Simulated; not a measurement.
Si$_{16}$N: geometry relaxation (part 2 of 3)

The same run, continued: Si$_{16}$N (defect cell, 17 atoms in the cell); DFT PBEsol, scalar-relativistic, plane waves, PAW, PAW set soft_1, spin-polarised; cutoff 420 eV, 2×2×2 k-mesh, Gaussian smearing of 0.02 eV, collinear spins. It belongs to a series of runs on one base structure; here: end point A relaxed.

Geometry of the input (Å; fractional positions):
```
0.0000  5.4300  5.4300
5.4300  0.0000  5.4300
5.4300  5.4300  0.0000
Si 0.0000  0.0000  0.0000
Si 0.1250  0.1250  0.1250
Si -0.0000  0.0000  0.5000
Si 0.1250  0.1250  0.6250
Si -0.0000  0.5000  0.0000
Si 0.1250  0.6250  0.1250
Si -0.0000  0.5000  0.5000
Si 0.1250  0.6250  0.6250
Si 0.5000  -0.0000  0.0000
Si 0.6250  0.1250  0.1250
Si 0.5000  0.0000  0.5000
Si 0.6250  0.1250  0.6250
Si 0.5000  0.5000  0.0000
Si 0.6250  0.6250  0.1250
Si 0.5000  0.5000  0.5000
Si 0.6250  0.6250  0.6250
N  0.8055  0.8204  0.5661
```

**The program's output, continued**
```
relax step   6: F+E_penalty+E_count = -10319.12818550 eV  Δ(F+E_penalty+E_count) = -2.346e-1 eV  max|allowed force component| = 3.075e0 eV/Å  Δτ_max = 0.1941 Å  (8 SCF iters, dr2 threshold 1.00e-4 eV, accepted)
preconditioner: auto → Kerker (q_TF=auto, 2.112 Å⁻¹)  [metal: Δε(μ)=0.008 eV  Ē_g=8.285 eV  σ=0.020 eV  W_gap=0.21  n_scr=58 (ndim 8)  ℏωp=17.2 eV  f_vac=0.000  D(μ)=9.38/eV (n_scr^D=58)]
spin=Collinear: Kerker preconditioning applied to the charge; magnetization (m = ρ↑ − ρ↓) channel mixes plain (no charge-response kernel on spin).
preconditioner: auto → Resta (q_TF=auto, 2.112 Å⁻¹)  ε∞=5.3  [insulator: Δε(μ)=0.021 eV  Ē_g=8.283 eV  σ=0.020 eV  W_gap=0.52  n_scr=58 (ndim 8)  ℏωp=17.2 eV  f_vac=0.000  D(μ)=7.56/eV (n_scr^D=58)  ε∞_Penn≈5.3]
spin=Collinear: Resta preconditioning applied to the charge; magnetization (m = ρ↑ − ρ↓) channel mixes plain (no charge-response kernel on spin).
the starting moments were not kept: the SCF closed with an absolute magnetisation of 6.9e-4 μB, where they sum to 1 μB in size (1 site). That is at most 0.1 of that sum. Measured as dr2_m measures the in/out step, that magnetisation stands 2.8e-8 eV from none, at or under the dr2_threshold of 1.0e-4 eV: it is no larger than a step whose dr2_m would equal this threshold.
  greatest PAW one-centre occupation: 0.814 electrons in one spin orbital (limit 2), on the N atom at site 16 (counted from 0), in its partial waves of l = 0
relax step   7: F+E_penalty+E_count = -10319.52146136 eV  Δ(F+E_penalty+E_count) = -3.933e-1 eV  max|allowed force component| = 9.127e-1 eV/Å  Δτ_max = 0.1986 Å  (9 SCF iters, dr2 threshold 1.00e-4 eV, accepted)
preconditioner: auto → Kerker (q_TF=auto, 2.112 Å⁻¹)  [metal: Δε(μ)=0.011 eV  Ē_g=8.295 eV  σ=0.020 eV  W_gap=0.28  n_scr=58 (ndim 8)  ℏωp=17.2 eV  f_vac=0.000  D(μ)=17.66/eV (n_scr^D=168)]
spin=Collinear: Kerker preconditioning applied to the charge; magnetization (m = ρ↑ − ρ↓) channel mixes plain (no charge-response kernel on spin).
the starting moments were not kept: the SCF closed with an absolute magnetisation of 1.1e-3 μB, where they sum to 1 μB in size (1 site). That is at most 0.1 of that sum. Measured as dr2_m measures the in/out step, that magnetisation stands 7.3e-8 eV from none, at or under the dr2_threshold of 7.3e-5 eV: it is no larger than a step whose dr2_m would equal this threshold.
The SCF converged. Along the directions that its mixing steps explored, a Ritz value of the dielectric operator 1 − χ₀K read negative at each of the last 4 readings (its real part and the size of its imaginary part sum to between -0.28 and -0.12).
  greatest PAW one-centre occupation: 0.807 electrons in one spin orbital (limit 2), on the N atom at site 16 (counted from 0), in its partial waves of l = 0
relax step   8: F+E_penalty+E_count = -10319.68284013 eV  Δ(F+E_penalty+E_count) = -1.614e-1 eV  max|allowed force component| = 5.923e-1 eV/Å  Δτ_max = 0.2000 Å  (12 SCF iters, dr2 threshold 7.34e-5 eV, accepted)
preconditioner: auto → Resta (q_TF=auto, 2.112 Å⁻¹)  ε∞=5.3  [insulator: Δε(μ)=0.046 eV  Ē_g=8.273 eV  σ=0.020 eV  W_gap=0.90  n_scr=58 (ndim 8)  ℏωp=17.2 eV  f_vac=0.000  D(μ)=2.76/eV (n_scr^D=14)  ε∞_Penn≈5.3]
spin=Collinear: Resta preconditioning applied to the charge; magnetization (m = ρ↑ − ρ↓) channel mixes plain (no charge-response kernel on spin).
the starting moments were not kept: the SCF closed with an absolute magnetisation of 3.9e-5 μB, where they sum to 1 μB in size (1 site). That is at most 0.1 of that sum. Measured as dr2_m measures the in/out step, that magnetisation stands 8.4e-11 eV from none, at or under the dr2_threshold of 1.0e-7 eV: it is no larger than a step whose dr2_m would equal this threshold.
relax step   9: F+E_penalty+E_count = -10319.73923749 eV  Δ(F+E_penalty+E_count) = -5.640e-2 eV  max|allowed force component| = 3.989e-1 eV/Å  Δτ_max = 0.1273 Å  (12 SCF iters, accepted)
preconditioner: auto → Kerker (q_TF=auto, 2.112 Å⁻¹)  [metal: Δε(μ)=0.010 eV  Ē_g=8.282 eV  σ=0.020 eV  W_gap=0.28  n_scr=58 (ndim 8)  ℏωp=17.2 eV  f_vac=0.000  D(μ)=12.58/eV (n_scr^D=112)]
spin=Collinear: Kerker preconditioning applied to the charge; magnetization (m = ρ↑ − ρ↓) channel mixes plain (no charge-response kernel on spin).
the starting moments were not kept: the SCF closed with an absolute magnetisation of 8.2e-5 μB, where they sum to 1 μB in size (1 site). That is at most 0.1 of that sum. Measured as dr2_m measures the in/out step, that magnetisation stands 2.3e-10 eV from none, at or under the dr2_threshold of 1.0e-7 eV: it is no larger than a step whose dr2_m would equal this threshold.
The SCF converged. Along the directions that its mixing steps explored, a Ritz value of the dielectric operator 1 − χ₀K read negative at each of the last 4 readings (its real part and the size of its imaginary part sum to between -0.25 and -0.24).
  greatest PAW one-centre occupation: 0.801 electrons in one spin orbital (limit 2), on the N atom at site 16 (counted from 0), in its partial waves of l = 0
relax step  10: F+E_penalty+E_count = -10319.74305243 eV  Δ(F+E_penalty+E_count) = -3.815e-3 eV  max|allowed force component| = 1.001e0 eV/Å  Δτ_max = 0.1948 Å  (20 SCF iters, accepted)
preconditioner: auto → Resta (q_TF=auto, 2.112 Å⁻¹)  ε∞=5.3  [insulator: Δε(μ)=0.039 eV  Ē_g=8.281 eV  σ=0.020 eV  W_gap=0.83  n_scr=58 (ndim 8)  ℏωp=17.2 eV  f_vac=0.000  D(μ)=4.29/eV (n_scr^D=14)  ε∞_Penn≈5.3]
spin=Collinear: Resta preconditioning applied to the charge; magnetization (m = ρ↑ − ρ↓) channel mixes plain (no charge-response kernel on spin).
  greatest PAW one-centre occupation: 0.803 electrons in one spin orbital (limit 2), on the N atom at site 16 (counted from 0), in its partial waves of l = 0
relax step  11: F+E_penalty+E_count = -10319.81984783 eV  Δ(F+E_penalty+E_count) = -7.680e-2 eV  max|allowed force component| = 1.817e-1 eV/Å  Δτ_max = 0.1026 Å  (16 SCF iters, accepted)
preconditioner: auto → Kerker (q_TF=auto, 2.112 Å⁻¹)  [metal: Δε(μ)=0.004 eV  Ē_g=8.253 eV  σ=0.020 eV  W_gap=0.12  n_scr=58 (ndim 8)  ℏωp=17.2 eV  f_vac=0.000  D(μ)=6.98/eV (n_scr^D=50)]
spin=Collinear: Kerker preconditioning applied to the charge; magnetization (m = ρ↑ − ρ↓) channel mixes plain (no charge-response kernel on spin).
relax step  12: F+E_penalty+E_count = -10319.87001011 eV  Δ(F+E_penalty+E_count) = -5.016e-2 eV  max|allowed force component| = 3.918e-1 eV/Å  Δτ_max = 0.2000 Å  (10 SCF iters, accepted)
preconditioner: auto → Kerker (q_TF=auto, 2.112 Å⁻¹)  [metal: Δε(μ)=0.017 eV  Ē_g=8.255 eV  σ=0.020 eV  W_gap=0.46  n_scr=58 (ndim 8)  ℏωp=17.2 eV  f_vac=0.000  D(μ)=6.03/eV (n_scr^D=26)]
spin=Collinear: Kerker preconditioning applied to the charge; magnetization (m = ρ↑ − ρ↓) channel mixes plain (no charge-response kernel on spin).
the starting moments were not kept: the SCF closed with an absolute magnetisation of 1.1e-5 μB, where they sum to 1 μB in size (1 site). That is at most 0.1 of that sum. Measured as dr2_m measures the in/out step, that magnetisation stands 3.9e-12 eV from none, at or under the dr2_threshold of 1.0e-7 eV: it is no larger than a step whose dr2_m would equal this threshold.
  greatest PAW one-centre occupation: 0.802 electrons in one spin orbital (limit 2), on the N atom at site 16 (counted from 0), in its partial waves of l = 0
relax step  13: F+E_penalty+E_count = -10319.89062439 eV  Δ(F+E_penalty+E_count) = -2.061e-2 eV  max|allowed force component| = 3.195e-1 eV/Å  Δτ_max = 0.0783 Å  (10 SCF iters, accepted)
preconditioner: auto → Kerker (q_TF=auto, 2.112 Å⁻¹)  [metal: Δε(μ)=0.001 eV  Ē_g=8.262 eV  σ=0.020 eV  W_gap=0.03  n_scr=58 (ndim 8)  ℏωp=17.2 eV  f_vac=0.000  D(μ)=14.07/eV (n_scr^D=112)]
spin=Collinear: Kerker preconditioning applied to the charge; magnetization (m = ρ↑ − ρ↓) channel mixes plain (no charge-response kernel on spin).
the starting moments were not kept: the SCF closed with an absolute magnetisation of 1.8e-4 μB, where they sum to 1 μB in size (1 site). That is at most 0.1 of that sum. Measured as dr2_m measures the in/out step, that magnetisation stands 1.7e-9 eV from none, at or under the dr2_threshold of 1.0e-7 eV: it is no larger than a step whose dr2_m would equal this threshold.
The SCF converged. Along the directions that its mixing steps explored, a Ritz value of the dielectric operator 1 − χ₀K read negative at each of the last 4 readings (its real part and the size of its imaginary part sum to between -0.073 and -0.058).
relax step  14: F+E_penalty+E_count = -10319.89481488 eV  Δ(F+E_penalty+E_count) = -4.190e-3 eV  max|allowed force component| = 3.191e-1 eV/Å  Δτ_max = 0.0913 Å  (19 SCF iters, accepted)
preconditioner: auto → Resta (q_TF=auto, 2.112 Å⁻¹)  ε∞=5.3  [insulator: Δε(μ)=0.024 eV  Ē_g=8.268 eV  σ=0.020 eV  W_gap=0.60  n_scr=58 (ndim 8)  ℏωp=17.2 eV  f_vac=0.000  D(μ)=9.54/eV (n_scr^D=64)  ε∞_Penn≈5.3]
spin=Collinear: Resta preconditioning applied to the charge; magnetization (m = ρ↑ − ρ↓) channel mixes plain (no charge-response kernel on spin).
preconditioner: auto → Kerker (q_TF=auto, 2.112 Å⁻¹)  [metal: Δε(μ)=0.010 eV  Ē_g=8.266 eV  σ=0.020 eV  W_gap=0.28  n_scr=58 (ndim 8)  ℏωp=17.2 eV  f_vac=0.000  D(μ)=12.91/eV (n_scr^D=112)]
spin=Collinear: Kerker preconditioning applied to the charge; magnetization (m = ρ↑ − ρ↓) channel mixes plain (no charge-response kernel on spin).
the starting moments were not kept: the SCF closed with an absolute magnetisation of 1.2e-5 μB, where they sum to 1 μB in size (1 site). That is at most 0.1 of that sum. Measured as dr2_m measures the in/out step, that magnetisation stands 6.3e-12 eV from none, at or under the dr2_threshold of 1.0e-7 eV: it is no larger than a step whose dr2_m would equal this threshold.
The SCF converged. Along the directions that its mixing steps explored, a Ritz value of the dielectric operator 1 − χ₀K read negative at each of the last 4 readings (its real part and the size of its imaginary part sum to between -0.62 and -0.32).
relax step  15: F+E_penalty+E_count = -10319.91165868 eV  Δ(F+E_penalty+E_count) = -1.684e-2 eV  max|allowed force component| = 1.651e-1 eV/Å  Δτ_max = 0.0818 Å  (18 SCF iters, accepted)
preconditioner: auto → Resta (q_TF=auto, 2.112 Å⁻¹)  ε∞=5.3  [insulator: Δε(μ)=0.047 eV  Ē_g=8.268 eV  σ=0.020 eV  W_gap=0.90  n_scr=58 (ndim 8)  ℏωp=17.2 eV  f_vac=0.000  D(μ)=3.05/eV (n_scr^D=14)  ε∞_Penn≈5.3]
spin=Collinear: Resta preconditioning applied to the charge; magnetization (m = ρ↑ − ρ↓) channel mixes plain (no charge-response kernel on spin).
the starting moments were not kept: the SCF closed with an absolute magnetisation of 2.8e-5 μB, where they sum to 1 μB in size (1 site). That is at most 0.1 of that sum. Measured as dr2_m measures the in/out step, that magnetisation stands 4.5e-11 eV from none, at or under the dr2_threshold of 1.0e-7 eV: it is no larger than a step whose dr2_m would equal this threshold.
  greatest PAW one-centre occupation: 0.804 electrons in one spin orbital (limit 2), on the N atom at site 16 (counted from 0), in its partial waves of l = 0
relax step  16: F+E_penalty+E_count = -10319.92450661 eV  Δ(F+E_penalty+E_count) = -1.285e-2 eV  max|allowed force component| = 1.039e-1 eV/Å  Δτ_max = 0.0441 Å  (12 SCF iters, accepted)
preconditioner: auto → Resta (q_TF=auto, 2.112 Å⁻¹)  ε∞=5.4  [insulator: Δε(μ)=0.114 eV  Ē_g=8.255 eV  σ=0.020 eV  W_gap=1.00  n_scr=58 (ndim 8)  ℏωp=17.2 eV  f_vac=0.000  D(μ)=0.00/eV (n_scr^D=0)  ε∞_Penn≈5.4]
spin=Collinear: Resta preconditioning applied to the charge; magnetization (m = ρ↑ − ρ↓) channel mixes plain (no charge-response kernel on spin).
the starting moments were not kept: the SCF closed with an absolute magnetisation of 2.7e-6 μB, where they sum to 1 μB in size (1 site). That is at most 0.1 of that sum. Measured as dr2_m measures the in/out step, that magnetisation stands 1.2e-12 eV from none, at or under the dr2_threshold of 1.0e-7 eV: it is no larger than a step whose dr2_m would equal this threshold.
  greatest PAW one-centre occupation: 0.805 electrons in one spin orbital (limit 2), on the N atom at site 16 (counted from 0), in its partial waves of l = 0
relax step  17: F+E_penalty+E_count = -10319.91247683 eV  Δ(F+E_penalty+E_count) = +1.203e-2 eV  max|allowed force component| = 3.048e-1 eV/Å  Δτ_max = 0.0781 Å  (8 SCF iters, rejected (line search))
preconditioner: auto → Resta (q_TF=auto, 2.112 Å⁻¹)  ε∞=5.3  [insulator: Δε(μ)=0.067 eV  Ē_g=8.268 eV  σ=0.020 eV  W_gap=0.98  n_scr=58 (ndim 8)  ℏωp=17.2 eV  f_vac=0.000  D(μ)=0.74/eV (n_scr^D=0)  ε∞_Penn≈5.3]
spin=Collinear: Resta preconditioning applied to the charge; magnetization (m = ρ↑ − ρ↓) channel mixes plain (no charge-response kernel on spin).
the starting moments were not kept: the SCF closed with an absolute magnetisation of 3.0e-6 μB, where they sum to 1 μB in size (1 site). That is at most 0.1 of that sum. Measured as dr2_m measures the in/out step, that magnetisation stands 1.2e-12 eV from none, at or under the dr2_threshold of 1.0e-7 eV: it is no larger than a step whose dr2_m would equal this threshold.
relax step  18: F+E_penalty+E_count = -10319.93032630 eV  Δ(F+E_penalty+E_count) = -5.820e-3 eV  max|allowed force component| = 2.595e-2 eV/Å  Δτ_max = 0.0323 Å  (8 SCF iters, accepted)
```

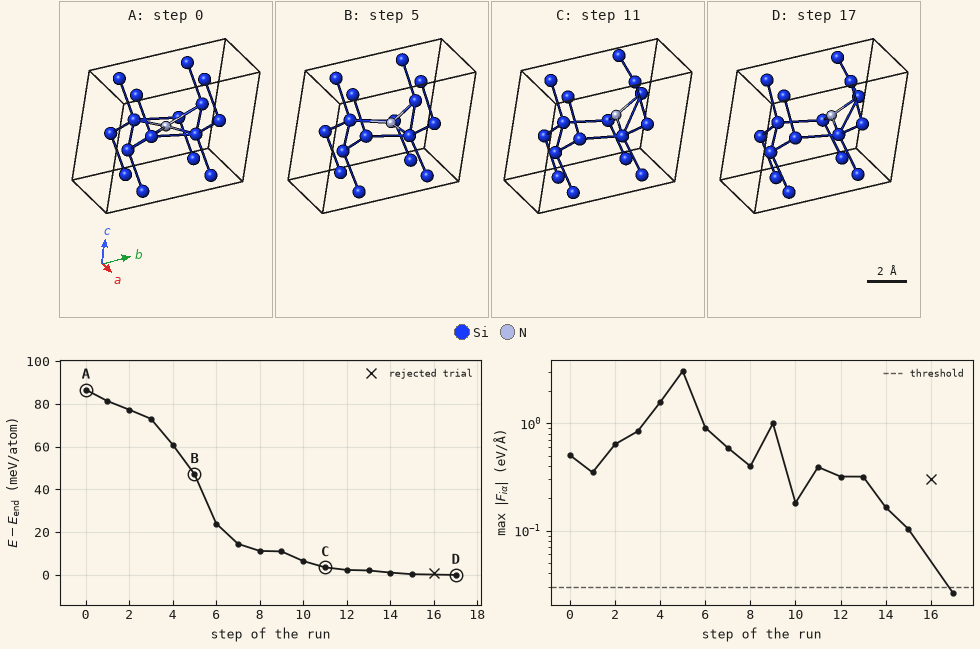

**Figure 1.** Frames of the relaxation (ball-and-stick view of the cell of the calculation (origin shifted), seen slightly off an axis) above the curves, on which the letters mark them (the first geometry is step 0 here and step 1 in the log).

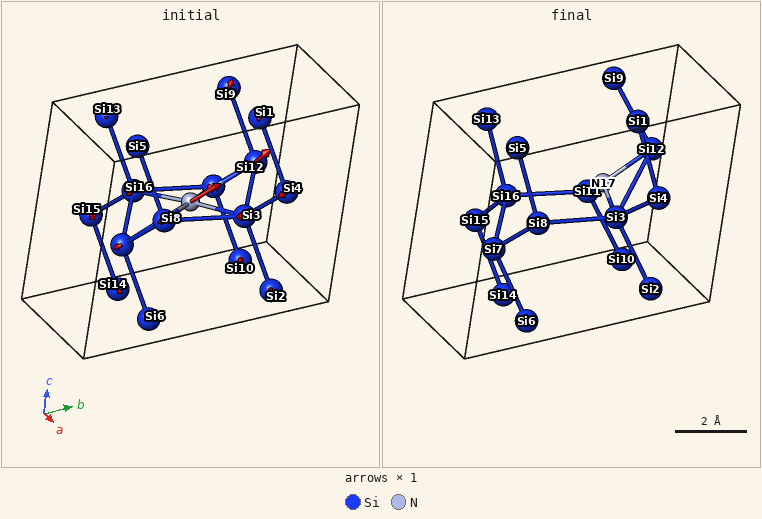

**Figure 2.** Before (left) and after (right) the relaxation, at one scale (ball-and-stick view of the cell of the calculation (origin shifted), seen slightly off an axis). The red arrows give the displacements, at true length. The atom that moves furthest is N17 (1.06 Å). Largest moves by element: N 1.06 Å, Si 0.69 Å. The lattice vectors keep their values. Among the contacts that change: Si7–N17 2.315 → 3.658 Å, Si16–N17 2.269 → 3.122 Å, Si8–N17 2.286 → 3.077 Å, Si11–Si12 2.351 → 3.012 Å. Near contacts open: Si11–Si12 (2.35 → 3.01 Å). Among the angles that change: Si11–N17–Si12 64.5° → 118.6°, Si16–Si11–N17 59.5° → 98.1°, Si8–Si3–N17 59.7° → 94.5°. Over 17 geometry steps the energy falls by 86.7 meV per atom. The largest force component goes from 0.51 to 0.026 eV/Å. The line search rejected the trial step at point 16 (counted from 0) and went back. (Atoms are counted from 1 in the order of the input.)

```
NSCF: frozen V_eff on 8 k-points
the band table was solved once a step of the walk had ended and its energy, with any forces and stress, was formed, with the checks that follow a solve (5558 applications of the Hamiltonian). They found nothing against the state; the energy, forces and stress were not computed again (output.eigenvalues in the input reference)
Magnetization: 0.0000 μB (34.5000 up, 34.5000 down)
Absolute magnetization: 0.0000 μB (∫|ρ↑−ρ↓|, with the PAW one-centre terms)
Spin contamination: 0.0000 ħ² per cell (⟨S²⟩ above its minimum at these occupations)
Per-site moments (μB) at R_I (Å): [(-1.3444014416501705e-8, 0.9678851073812217), (2.262440895711416e-8, 0.9646212885543897), (1.8707262152327686e-8, 0.7577440776927534), (-1.4374540954011515e-8, 0.969294750656352), (-2.418791065319457e-9, 0.9657614010457612), (3.2886867828720264e-10, 0.9676261466611524), (-1.1478197417782584e-8, 0.9696147725062967), (-4.511017143544012e-8, 0.9526536380157845), (-4.6276426047386e-8, 0.9530756643014467), (8.372188723539111e-9, 0.951797299749868), (6.727313884097732e-8, 0.7304794110637691), (5.5622312771998805e-8, 0.7140691439336959), (-7.568170716922038e-9, 0.9676261466611524), (-1.4726133497622597e-8, 0.9671056069557109), (1.943837290683666e-9, 0.9392258515140883), (-3.9650963653247684e-8, 0.9618011081465199), (-2.653210067565752e-7, 0.7140691439336959)]
Free energy (F): -10319.930326 eV
Harris-Foulkes:  -10319.930326 eV  (|F-HF|=1.07e-10)
Internal energy: -10319.930202 eV  (E = F + TS)
E sigma→0 (E₀):  -10319.930264 eV
Entropy (-TS):   -0.000124 eV (-0.007 meV/atom)
Fermi energy:    6.564218 eV
--- Per-component energies (eV) ---
[...]
  E_band       = 72.971337
  E_kinetic    = 785.304684
  E_local      = -747.029417  (includes V_loc(G=0)·N_el)
  E_nonlocal   = 401.350702
  E_hartree    = 260.284374
  E_xc         = -954.383504
  E_vxc        = -840.976176  (∫ρ·V_xc dr)
  E_paw        = -8087.606810  (= ΣΔE_a)
  E_vpaw       = -46.248626  (= ΣTr[D̂ρ^β])
  E_aug_tail   = 0.001430  (compensation charges beyond the density's cutoff)
  E_ewald      = -1978.384730
  E_core_change = 0.533070  (= ΣΔE_core)
  E_smearing   = -0.000124  (= −TS)
  E_closure    = -0.000000  (closes the sum)
  Σ components = -10319.930326   (vs F -10319.930326, Δ=0.00e0)
```

A run of the PBEsol relaxation behind this (17 atoms in its input) took 6.6 min of wall time on 2 threads of Intel Xeon Platinum 8259CL (Skylake/Cascade Lake), with a peak memory of 0.77 GiB. The command was `dft run input.yaml --threads 2 --pin off --max-ram 5120MiB --backend cpu --events-out ev --progress --plain --runs-dir out`. The host was shared, and the program was a development build.
